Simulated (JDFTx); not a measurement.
**Run report: CuO, geometry relaxation (part 1 of 2)**

- system: CuO (Pm-3m, 2 atoms in the cell)
- method: Kohn-Sham DFT of a periodic cell, AM05, SG15-PBE-1.2, no spin polarisation (JDFTx 1.7.0 (patched build))

The structure was built on a prototype by a generator; it need not be a known phase.

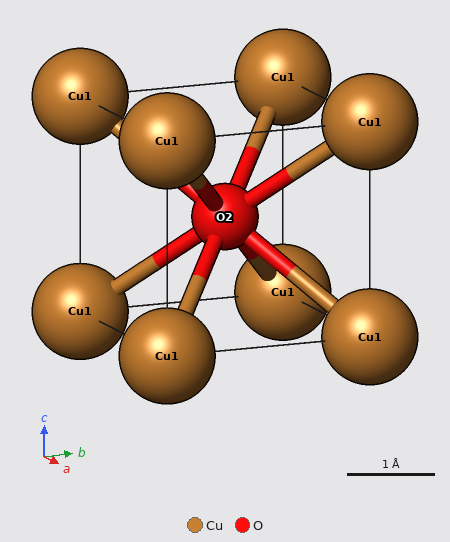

The structure as given in the input (ball-and-stick view of the cell of the calculation, seen slightly off an axis; atoms are numbered from 1 in the order of the input). An atom can appear more than once, as a periodic image. Near neighbours in the periodic cell (some may lie outside the picture): Cu has 8 O at 2.21 Å; O has 8 Cu at 2.21 Å.

**Results in brief**

- outcome: converged
- space group (tolerance 0.01 Å): Pm-3m (221)
- electrons treated: 25
- free energy: −5391.8416 eV
- Fermi energy: 15.216 eV
- gap on the k-point mesh: none (metallic)
- pressure: −0.01 GPa
- final volume: 17.40 Å³
- largest force (length of the vector) at the end: under 0.001 eV/Å
- final cell: a = 2.591 Å, b = 2.591 Å, c = 2.591 Å, α = 90.00°, β = 90.00°, γ = 90.00°
- hardware: 1 thread of Intel Xeon (Granite Rapids), 128 GiB of memory available, shared host

Points of doubt noted for this run: coarse mesh. The run has no spin polarisation, so a magnetic state may lie lower. The k-point mesh may be coarse for a cell of this size, so the results may not be converged.

**The input**
```
lattice \
    4.8236215721     0.0000000000     0.0000000000 \
    0.0000000000     4.8236215721     0.0000000000 \
    0.0000000000     0.0000000000     4.8236215721
coords-type Cartesian
ion Cu     0.0000000000     0.0000000000     0.0000000000 1
ion O      2.4118107861     2.4118107861     2.4118107861 1

ion-species pseudo/Cu.upf
ion-species pseudo/O.upf
elec-cutoff 50 400
elec-ex-corr gga-x-am05 gga-c-am05
kpoint-folding 5 5 5
elec-smearing Fermi 0.0018374661
elec-n-bands 19
electronic-SCF nIterations 100 energyDiffThreshold 1e-09
electronic-minimize nIterations 30 energyDiffThreshold 1e-7
forces-output-coords Cartesian
lattice-minimize nIterations 40 energyDiffThreshold 1e-6

dump-name run.$VAR
dump End Ecomponents EigStats BandEigs Kpoints Forces Stress ElecDensity KEdensity
```

Command:
```bash
jdftx -c 1 -i CuO.in -o CuO.out
```

**What the program printed**
```
*************** JDFTx 1.7.0 (patched build) ***************

Input parsed successfully to the following command list (including defaults):
[... the input with its defaults ...]

---------- Setting up symmetries ----------

Found 48 point-group symmetries of the bravais lattice
Found 48 space-group symmetries with basis
Applied RMS atom displacement 4.33008e-11 bohrs to make symmetries exact.

---------- Initializing the Grid ----------
R =
[      4.82362            0            0  ]
[            0      4.82362            0  ]
[            0            0      4.82362  ]
unit cell volume = 112.233
G =
[    1.30259          0          0  ]
[          0    1.30259          0  ]
[          0          0    1.30259  ]
Minimum fftbox size, Smin = [  44  44  44  ]
Chosen fftbox size, S = [  48  48  48  ]

---------- Initializing tighter grid for wavefunction operations ----------
R =
[      4.82362            0            0  ]
[            0      4.82362            0  ]
[            0            0      4.82362  ]
unit cell volume = 112.233
G =
[    1.30259          0          0  ]
[          0    1.30259          0  ]
[          0          0    1.30259  ]
Minimum fftbox size, Smin = [  32  32  32  ]
Chosen fftbox size, S = [  32  32  32  ]

---------- Exchange Correlation functional ----------
Initialized LibXC exchange functional 'Armiento & Mattsson 05'
Initialized LibXC correlation functional 'Armiento & Mattsson 05'

---------- Setting up pseudopotentials ----------
Width of ionic core gaussian charges (only for fluid interactions / plotting) set to 0

Reading pseudopotential file 'pseudo/Cu.upf':
  'Cu' pseudopotential, 'PBE' functional
  Generated using ONCVPSP code by D. R. Hamann
  19 valence electrons, 0 orbitals, 6 projectors, 602 radial grid points, with lMax = 2
  Core radius for overlap checks: 1.69 bohrs.

Reading pseudopotential file 'pseudo/O.upf':
  'O' pseudopotential, 'PBE' functional
  Generated using ONCVPSP code by D. R. Hamann
  6 valence electrons, 0 orbitals, 4 projectors, 602 radial grid points, with lMax = 1
  Core radius for overlap checks: 1.29 bohrs.

Initialized 2 species with 2 total atoms.

Folded 1 k-points by 5x5x5 to 125 k-points.

---------- Setting up k-points, bands, fillings ----------
Reduced to 10 k-points under symmetry.
Computing the number of bands and number of electrons
Calculating initial fillings.
nElectrons:  25.000000   nBands: 19   nStates: 10

----- Setting up reduced wavefunction bases (one per k-point) -----
average nbasis = 1895.496 , ideal nbasis = 1895.260

---------- Setting up ewald sum ----------
Optimum gaussian width for ewald sums = 1.714398 bohr.
Real space sum over 1331 unit cells with max indices [  5  5  5  ]
Reciprocal space sum over 2197 terms with max indices [  6  6  6  ]

---------- Allocating electronic variables ----------
Initializing wave functions:  (No orbitals for LCAO)  bandwidth-limited random numbers

--------- Lattice Minimization ---------

Setting the auxilliary hamiltonian equal to the subspace hamiltonian.

-------- Electronic minimization -----------
Will mix electronic density at each iteration.
	FillingsUpdate:  mu: +2.011594938  nElectrons: 25.000000
	FillingsUpdate:  mu: +0.065782789  nElectrons: 25.000000
SCF: Cycle:  0   F: -172.181007173113841   dF: -5.649e+01   |Residual|: 6.015e+00   |deigs|: 4.307e+00
	FillingsUpdate:  mu: +0.173358143  nElectrons: 25.000000
SCF: Cycle:  1   F: -187.668150291991026   dF: -1.549e+01   |Residual|: 5.405e+00   |deigs|: 1.489e+00
	FillingsUpdate:  mu: +0.220079518  nElectrons: 25.000000
SCF: Cycle:  2   F: -194.733160690787741   dF: -7.065e+00   |Residual|: 2.660e+00   |deigs|: 1.705e+00
	FillingsUpdate:  mu: +0.732870192  nElectrons: 25.000000
SCF: Cycle:  3   F: -197.780697073296977   dF: -3.048e+00   |Residual|: 1.074e+00   |deigs|: 9.458e-01
	FillingsUpdate:  mu: +0.614423381  nElectrons: 25.000000
SCF: Cycle:  4   F: -198.025531188716542   dF: -2.448e-01   |Residual|: 5.125e-01   |deigs|: 9.944e-02
	FillingsUpdate:  mu: +0.574251283  nElectrons: 25.000000
SCF: Cycle:  5   F: -198.137565987459595   dF: -1.120e-01   |Residual|: 2.498e-01   |deigs|: 5.206e-02
	FillingsUpdate:  mu: +0.594986506  nElectrons: 25.000000
SCF: Cycle:  6   F: -198.118443715095168   dF: +1.912e-02   |Residual|: 1.567e-01   |deigs|: 2.069e-02
	FillingsUpdate:  mu: +0.585556092  nElectrons: 25.000000
SCF: Cycle:  7   F: -198.129911247501411   dF: -1.147e-02   |Residual|: 1.329e-01   |deigs|: 2.699e-02
	FillingsUpdate:  mu: +0.587460774  nElectrons: 25.000000
SCF: Cycle:  8   F: -198.143301632687667   dF: -1.339e-02   |Residual|: 8.412e-02   |deigs|: 9.731e-03
	FillingsUpdate:  mu: +0.599712036  nElectrons: 25.000000
SCF: Cycle:  9   F: -198.145024802500387   dF: -1.723e-03   |Residual|: 2.487e-02   |deigs|: 1.344e-02
	FillingsUpdate:  mu: +0.598700180  nElectrons: 25.000000
SCF: Cycle: 10   F: -198.145405929123001   dF: -3.811e-04   |Residual|: 1.591e-02   |deigs|: 1.599e-03
	FillingsUpdate:  mu: +0.596740773  nElectrons: 25.000000
SCF: Cycle: 11   F: -198.145657809389320   dF: -2.519e-04   |Residual|: 5.953e-03   |deigs|: 3.206e-03
	FillingsUpdate:  mu: +0.597547094  nElectrons: 25.000000
SCF: Cycle: 12   F: -198.145689199846487   dF: -3.139e-05   |Residual|: 4.724e-04   |deigs|: 1.170e-03
	FillingsUpdate:  mu: +0.597554639  nElectrons: 25.000000
SCF: Cycle: 13   F: -198.145688777474987   dF: +4.224e-07   |Residual|: 6.934e-04   |deigs|: 4.193e-04
	FillingsUpdate:  mu: +0.597560063  nElectrons: 25.000000
SCF: Cycle: 14   F: -198.145688856777269   dF: -7.930e-08   |Residual|: 6.583e-04   |deigs|: 2.311e-04
	FillingsUpdate:  mu: +0.597559985  nElectrons: 25.000000
SCF: Cycle: 15   F: -198.145689518721753   dF: -6.619e-07   |Residual|: 2.584e-04   |deigs|: 3.578e-04
	FillingsUpdate:  mu: +0.597557492  nElectrons: 25.000000
SCF: Cycle: 16   F: -198.145689522355042   dF: -3.633e-09   |Residual|: 2.067e-04   |deigs|: 2.480e-04
	FillingsUpdate:  mu: +0.597553019  nElectrons: 25.000000
SCF: Cycle: 17   F: -198.145689523090539   dF: -7.355e-10   |Residual|: 1.753e-04   |deigs|: 1.710e-04
	FillingsUpdate:  mu: +0.597547480  nElectrons: 25.000000
SCF: Cycle: 18   F: -198.145689529732181   dF: -6.642e-09   |Residual|: 1.287e-04   |deigs|: 1.704e-04
	FillingsUpdate:  mu: +0.597536780  nElectrons: 25.000000
SCF: Cycle: 19   F: -198.145689536916677   dF: -7.184e-09   |Residual|: 2.921e-05   |deigs|: 2.467e-04
	FillingsUpdate:  mu: +0.597533605  nElectrons: 25.000000
SCF: Cycle: 20   F: -198.145689537112020   dF: -1.953e-10   |Residual|: 1.346e-05   |deigs|: 1.440e-04
	FillingsUpdate:  mu: +0.597534109  nElectrons: 25.000000
SCF: Cycle: 21   F: -198.145689537174491   dF: -6.247e-11   |Residual|: 8.289e-06   |deigs|: 5.062e-05
SCF: Converged (|Delta E|<1.000000e-09 for 2 iters).

Setting wave functions to eigenvectors of Hamiltonian
# Lattice vectors:
R =
[      4.82362            0            0  ]
[            0      4.82362            0  ]
[            0            0      4.82362  ]
unit cell volume = 112.233

# Strain tensor in Cartesian coordinates:
[            0            0            0  ]
[            0            0            0  ]
[            0            0            0  ]

# Stress tensor in Cartesian coordinates [Eh/a0^3]:
[ -0.000336565            0            0  ]
[            0 -0.000336565            0  ]
[            0            0 -0.000336565  ]

# Ionic positions in cartesian coordinates:
ion Cu   0.000000000025000   0.000000000025000   0.000000000025000 1
ion O   2.411810786075000   2.411810786075000   2.411810786075000 1

# Forces in Cartesian coordinates:
force Cu   0.000000000000000   0.000000000000000   0.000000000000000 1
force O   0.000000000000000   0.000000000000000   0.000000000000000 1

# Energy components:
   Eewald =     -135.7121906176197967
       EH =       57.0143567469312131
     Eloc =     -130.8853994585683722
      Enl =      -62.4970746277249773
      Exc =      -20.5422523714173764
       KE =       94.4782775617657222
-------------------------------------
     Etot =     -198.1442827666335802
       TS =        0.0014067705409148
-------------------------------------
        F =     -198.1456895371744906

LatticeMinimize: Iter:   0  F: -198.145689537174491  |grad|_K:  1.356e-02

-------- Electronic minimization -----------
Will mix electronic density at each iteration.
	FillingsUpdate:  mu: +0.597534109  nElectrons: 25.000000
	FillingsUpdate:  mu: +0.587210337  nElectrons: 25.000000
SCF: Cycle:  0   F: -198.143639687212413   dF: +1.477e-03   |Residual|: 5.308e-02   |deigs|: 1.813e-04
	FillingsUpdate:  mu: +0.594810613  nElectrons: 25.000000
SCF: Cycle:  1   F: -198.142715503482520   dF: +9.242e-04   |Residual|: 4.429e-02   |deigs|: 1.334e-02
	FillingsUpdate:  mu: +0.593461044  nElectrons: 25.000000
SCF: Cycle:  2   F: -198.145677981345216   dF: -2.962e-03   |Residual|: 1.157e-02   |deigs|: 6.388e-03
	FillingsUpdate:  mu: +0.593456978  nElectrons: 25.000000
SCF: Cycle:  3   F: -198.145861821031843   dF: -1.838e-04   |Residual|: 2.309e-03   |deigs|: 1.217e-03
	FillingsUpdate:  mu: +0.593355292  nElectrons: 25.000000
SCF: Cycle:  4   F: -198.145862840011432   dF: -1.019e-06   |Residual|: 4.919e-04   |deigs|: 1.303e-04
	FillingsUpdate:  mu: +0.593339716  nElectrons: 25.000000
SCF: Cycle:  5   F: -198.145863088403672   dF: -2.484e-07   |Residual|: 1.897e-04   |deigs|: 2.121e-05
	FillingsUpdate:  mu: +0.593308444  nElectrons: 25.000000
SCF: Cycle:  6   F: -198.145863094163360   dF: -5.760e-09   |Residual|: 1.112e-04   |deigs|: 4.743e-05
	FillingsUpdate:  mu: +0.593317545  nElectrons: 25.000000
SCF: Cycle:  7   F: -198.145863117038516   dF: -2.288e-08   |Residual|: 3.456e-05   |deigs|: 1.861e-05
	FillingsUpdate:  mu: +0.593316867  nElectrons: 25.000000
SCF: Cycle:  8   F: -198.145863118081337   dF: -1.043e-09   |Residual|: 2.214e-05   |deigs|: 2.886e-06
	FillingsUpdate:  mu: +0.593314529  nElectrons: 25.000000
SCF: Cycle:  9   F: -198.145863118252663   dF: -1.713e-10   |Residual|: 6.285e-06   |deigs|: 2.907e-06
	FillingsUpdate:  mu: +0.593314694  nElectrons: 25.000000
SCF: Cycle: 10   F: -198.145863118277873   dF: -2.521e-11   |Residual|: 4.497e-06   |deigs|: 2.333e-07
SCF: Converged (|Delta E|<1.000000e-09 for 2 iters).

Setting wave functions to eigenvectors of Hamiltonian
# Lattice vectors:
R =
[      4.83145            0            0  ]
[            0      4.83145            0  ]
[            0            0      4.83145  ]
unit cell volume = 112.78

# Strain tensor in Cartesian coordinates:
[   0.00162346            0            0  ]
[            0   0.00162346            0  ]
[            0            0   0.00162346  ]

# Stress tensor in Cartesian coordinates [Eh/a0^3]:
[ -0.000296989            0            0  ]
[            0 -0.000296989            0  ]
[            0            0 -0.000296989  ]

# Ionic positions in cartesian coordinates:
ion Cu   0.000000000025040   0.000000000025040   0.000000000025040 1
ion O   2.415726269179429   2.415726269179429   2.415726269179429 1

# Forces in Cartesian coordinates:
force Cu  -0.000000000000000   0.000000000000000  -0.000000000000000 1
force O  -0.000000000000000  -0.000000000000000  -0.000000000000000 1

# Energy components:
   Eewald =     -135.4922241436810850
       EH =       57.1452939788070537
     Eloc =     -131.2314620774018010
      Enl =      -62.4958215744132275
      Exc =      -20.5389677226859710
       KE =       94.4687288656625981
-------------------------------------
     Etot =     -198.1444526737124363
       TS =        0.0014104445654271
-------------------------------------
        F =     -198.1458631182778731

LatticeMinimize: Iter:   1  F: -198.145863118277873  |grad|_K:  1.203e-02  alpha:  1.000e+00  linmin: -1.000e+00
```
